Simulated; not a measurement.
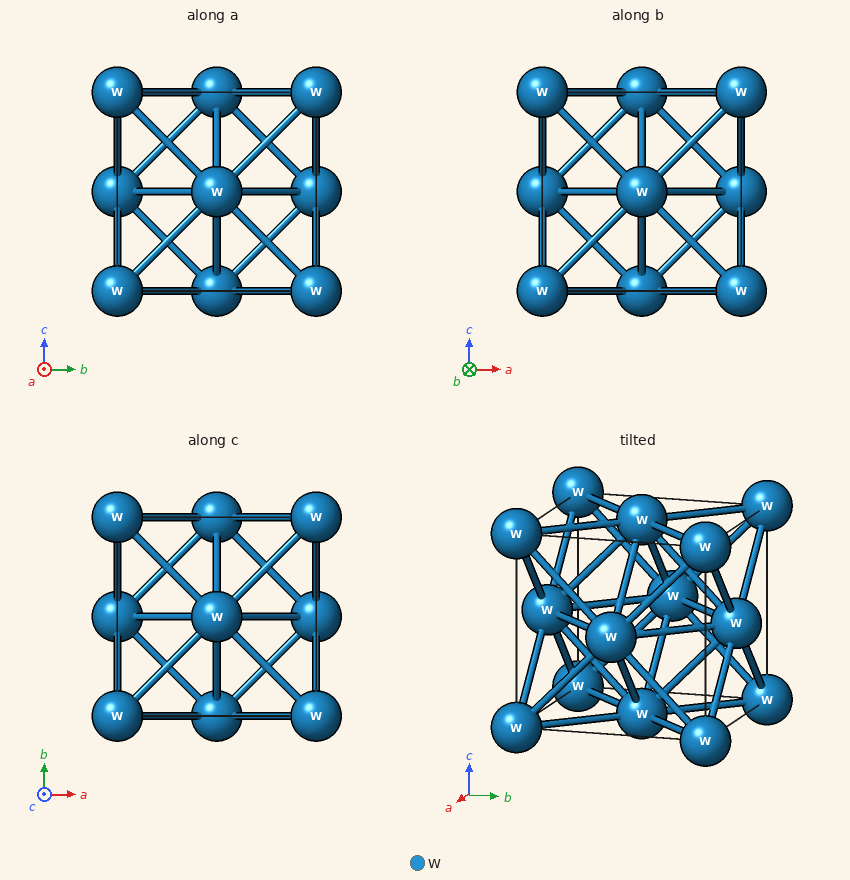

Drawn in the ball-and-stick manner and seen along the a axis, along the b axis, along the c axis and slightly off an axis. The conventional unit cell is outlined; an atom on or near a face, edge or corner is repeated at each equivalent position.

Lattice parameters: a = 4.1897 Å, b = 4.1897 Å, c = 4.1897 Å, α = 90.000°, β = 90.000°, γ = 90.000°.

> Reconstruct the structure as a CIF in P1 with every atom of the cell.

```cif
data_structure
_symmetry_space_group_name_H-M 'P 1'
_symmetry_Int_Tables_number 1
_cell_length_a 4.1897
_cell_length_b 4.1897
_cell_length_c 4.1897
_cell_angle_alpha 90.000
_cell_angle_beta 90.000
_cell_angle_gamma 90.000
_cell_volume 73.55
loop_
_atom_site_label
_atom_site_type_symbol
_atom_site_fract_x
_atom_site_fract_y
_atom_site_fract_z
_atom_site_occupancy
W1 W 0.0000 0.0000 0.0000 1
W2 W 0.0000 0.5000 0.5000 1
W3 W 0.5000 0.0000 0.5000 1
W4 W 0.5000 0.5000 0.0000 1
```

It goes back to a structure type filled with this element by a generator (whether the element takes this form wasn't checked). Earlier steps of the study may have refined or changed the cell and positions. It went into a calculation with the program.

At this level of theory the cell isn't at rest (stretched, at -17 GPa), so its distances can differ from those at equilibrium, the more so the softer the solid.

Timing: the BLYP equation of state behind this needed 1.3 s on 2 threads of Arm Neoverse V1. The host was shared, and the program was a development build.
